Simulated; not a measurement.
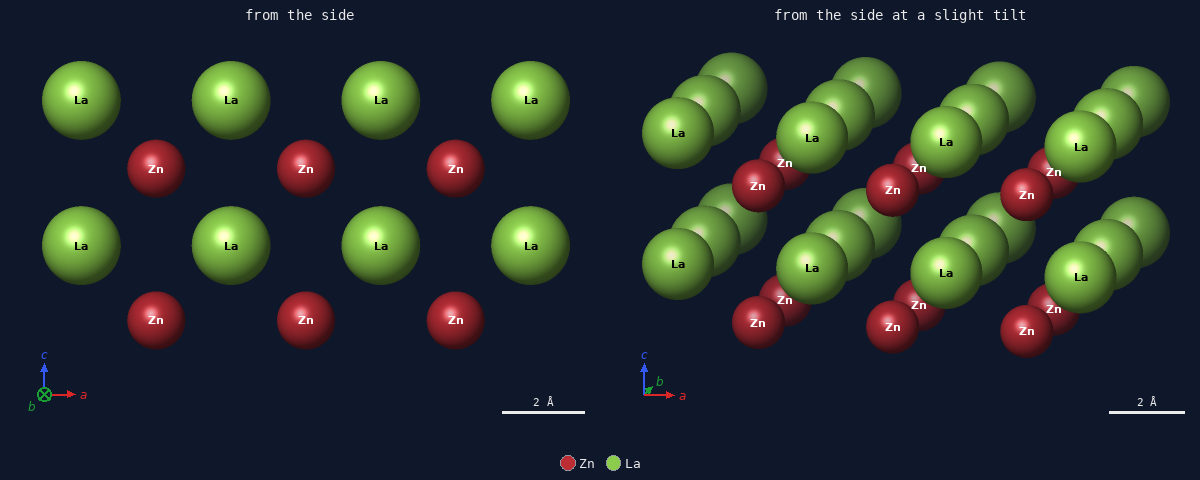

A spheres-only picture of a periodic slab, seen from the side and from the side at a slight tilt. The surface normal points up in side views; the vacuum is left out. 3×2 cells are drawn in the plane, with atoms at the edges repeated.

The cell holds 2 La, 2 Zn. The slab was cut from bulk LaZn (Pm-3m).

> How is each face terminated?

The top face ends in La, the bottom face in Zn. The faces differ, so the slab can carry a dipole.

> Estimate the thickness.

About 5 Å from the lowest to the highest atom.

> What is the stacking of atomic planes, top to bottom?

Four planes: La / Zn / La / Zn.

> Which (hkl) is this?

(1 0 0).

All computed values are from the program, DFT PBEsol, scalar-relativistic, plane waves, PAW. Settings: E_cut = 420 eV, k-point mesh 8×8×1, Gaussian smearing of 0.1 eV, no spin polarisation.

> Work functions?

3.02 eV at the top and 4.11 eV at the bottom.

The structure comes from a structure type filled with these elements by a generator (whether the compound takes this form wasn't checked); a slab was cut from it. The atoms were relaxed in a fixed cell with DFT PBEsol, scalar-relativistic, plane waves, PAW, but for two held in place.

The PBEsol relaxation behind this (4 atoms in its input) took 24 s of wall time on 2 threads of Arm Neoverse V2, with a peak memory of 0.54 GiB. Command: `dft run input.yaml --threads 2 --pin off --max-ram 5632MiB --backend cpu --events-out ev --progress --plain --runs-dir out`. The host was shared with other jobs. The program was a development build.
